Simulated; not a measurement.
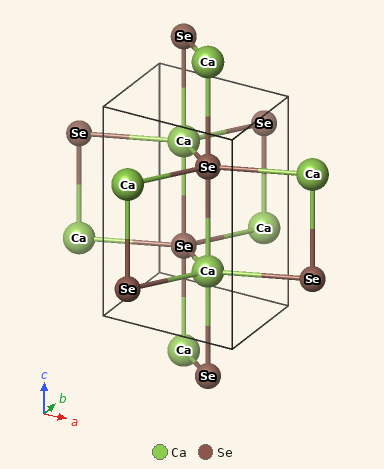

Drawn in the ball-and-stick manner and seen slightly off an axis. One conventional unit cell is outlined, and atoms on its boundary appear in each equivalent place. The bonded neighbours beyond the faces are included.

CaSe, space group P6_3/mmc (No. 194), a = 5.131 Å, b = 5.131 Å, c = 5.833 Å, α = 90.00°, β = 90.00°, γ = 120.00°. The structure comes from a structure type filled with these elements by a generator (whether the compound takes this form wasn't checked). The cell was then strained or its atoms displaced on purpose. A calculation with the program used it as input.

This one geometry was computed with an electronic-structure code (DFT, plane waves, PAW) at three levels of theory: r2SCAN, HSE06 and PBE. It was relaxed with r2SCAN and then strained.

Question: How does the band gap change with the level of theory?

Answer: PBE: a gap of 2.47 eV, direct; r2SCAN: a gap of 2.93 eV, direct; HSE06: a gap of 3.31 eV, direct.

Question: Collect the results in a table.

Answer:
| level | cutoff (eV) | k-mesh of the run's cell | gap (eV) | pressure (GPa) |
| --- | --- | --- | --- | --- |
| r2SCAN | 500 | 6×6×4 | 2.93 | -1.3 |
| HSE06 | 420 | 6×6×4 | 3.31 | -1.1 |
| PBE | 420 | 6×6×4 | 2.47 | -0.8 |

Gaps are taken on the k-mesh, the band path or extra points of each run.

Wall time of the runs with 4 atoms in the input: PBE single point, 11 s; r2SCAN single point, 23 s; HSE06 single point, 12 min. They ran on 2 threads (processor not recorded). Launch command: `dft run input.yaml --threads 2 --pin off --max-ram 2211MiB --backend cpu --events-out ev --progress --plain --runs-dir out`. The times give a sense of scale, and aren't a controlled comparison. The program was a development build.
